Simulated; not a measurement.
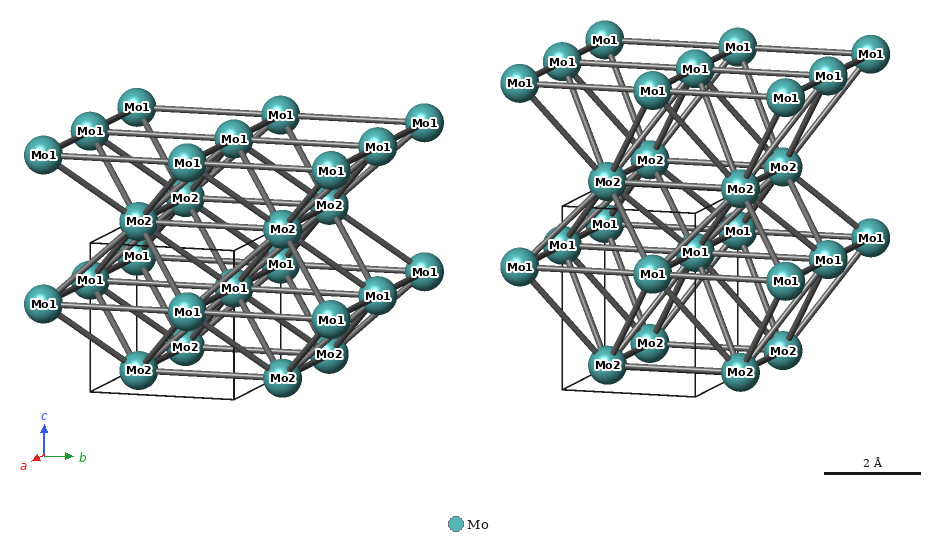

Two geometries of solid Mo (a generated structure, set up in Pmmn) (coarse preliminary run), drawn at one scale. One is the start of a relaxation, the other its converged end. Style: ball-and-stick. Shown: the cell of the calculation, repeated 2 × 2 × 2 with one cell outlined, slightly off an axis.

These are results of DFT PBE, scalar-relativistic, plane waves, PAW, not measurements. Settings: plane-wave cutoff 420 eV; k-point mesh 6 × 6 × 4; occupations gaussian; smearing width 0.1 eV; no spin polarisation; cell and atoms relaxed; force threshold 0.04 eV/Å; at most 70 steps.

Q: Which geometry has the lower energy?

A: The left one is the relaxed one. Over 6 accepted moves (8 points after the start) the energy falls by 572 meV per atom. Largest force component: 1.8 eV/Å at the start, 0.0014 eV/Å at the end. The pressure goes from 2.95 to 0.04 GPa. The line search rejected the trial step at point 5 of the run, counted from 0. The SCF was repeated once at an unchanged geometry on a basis and grid sized afresh for the cell, which shifted the energy by 0.4 meV per atom at most. The largest moves relative to the cell, 0.12 Å, are those of Mo1 and Mo2. Mo1 goes along −c. Cell: a 2.878 → 3.159 Å (+9.8 %), b 2.920 → 3.159 Å (+8.2 %), c 3.891 → 3.157 Å (−18.9 %). Volume −3.6 %. Some distances before and after: Mo1–Mo2 3.033 → 2.735 Å, Mo1–Mo1 2.878 → 3.159 Å, Mo1–Mo1 (another image) 2.920 → 3.159 Å, Mo1–Mo2 (another image) 2.635 → 2.735 Å. Within 0.06 Å the space group is P4/nmm at the start and Im-3m at the end; at a tighter tolerance small leftover displacements or strains of the cell lower it.

Limits of the set-up: the k-point mesh is coarse for a cell with partly filled bands.

Cost: the PBE cell relaxation behind this (2 atoms in its input) took 30 s of wall time on one thread of Intel Xeon at 2.5 GHz (Skylake/Cascade Lake), with a peak memory of 0.34 GiB. The command was `dft run input.yaml --threads 1 --pin off --max-ram 2560MiB --backend cpu --events-out ev --progress --plain --runs-dir out`. The host was shared, so the time is rough. The program was a development build.
